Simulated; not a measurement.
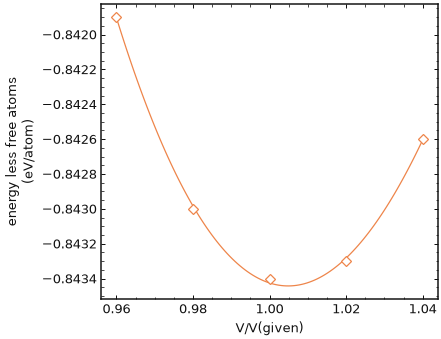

The plot gives the computed energy less free atoms against V/V(given) for Cs, space group P6_3/mmc (No. 194).

Structure:
```
CELL_PARAMETERS angstrom
5.50390 0.00000 0.00000
-2.75195 4.76652 0.00000
0.00000 0.00000 8.90801
ATOMIC_POSITIONS crystal
Cs 0.33333 0.66667 0.25000
Cs 0.66667 0.33333 0.75000
```

Calculation: periodic Kohn-Sham DFT of a crystal at fixed atoms, scaled to the stated factor times the given cell; pressure positive in compression, energy less spherical unpolarised free atoms. Level: PBE.

method all-electron LAPW; relativity scalar; k mesh 12×12×6; occupations Fermi–Dirac; smearing width 0.05 eV; basis error target 1 (meV/atom); nucleus Gaussian.

V(given) is 116.85 Å³/atom.

From this curve and the settings, what does the calculation give for the pressure at the same points?

The pressure falls from 0.099 GPa at V/V(given) 0.96 to −0.061 GPa at 1.04, and changes sign near 1.01.

| V/V(given) | pressure (GPa) |
| --- | --- |
| 0.96 | 0.099 |
| 0.98 | 0.053 |
| 1.00 | 0.012 |
| 1.02 | −0.026 |
| 1.04 | −0.061 |

Keep in mind: no spin-orbit coupling on heavy atoms; the atomic fractions, and in a volume scan the shape, are frozen while scaling, which makes layered, chain and framework solids too stiff.

Time and hardware: 5 timed runs behind this (inputs of 2 atoms) took 6.7 to 11 s of wall time each (median 7 s), on one thread (processor not recorded). Launch command: `dft run input.yaml --threads 1 --pin off --max-ram 2048MiB --backend cpu --events-out ev --progress --plain --runs-dir out`. The program was a development build.
